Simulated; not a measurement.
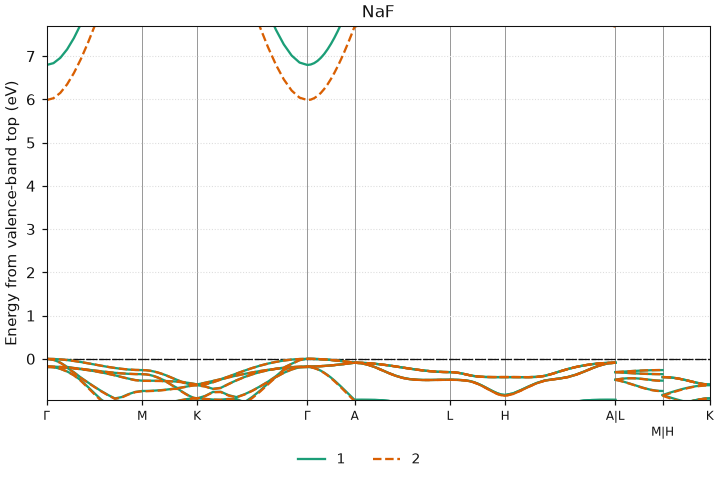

Band structures of NaF, space group P6_3/mmc, 4 atoms in the cell, by two methods on the same cell. Each is counted from its own valence-band top.

### Which curve is which? The methods: r2SCAN, PBE.

1 is r2SCAN; 2 is PBE. r2SCAN gives a gap of 6.80 eV along the path and PBE gives a gap of 5.98 eV along the path.

Settings. r2SCAN: DFT r2SCAN, scalar-relativistic, plane waves, PAW, no spin polarisation, 12×12×4 k mesh, 500 eV cutoff, Gaussian smearing of 0.02 eV. PBE: DFT PBE, scalar-relativistic, plane waves, PAW, no spin polarisation, 12×12×4 k mesh, 420 eV cutoff.

The structure is an invented one, so it need not be a known or stable phase.

Cost: of two timed runs behind this (inputs of 4 atoms), the shorter needed 29 s of wall time and the longer 46 s, on one thread of Arm Neoverse V1. The hosts were shared with other jobs. The program was a development build.
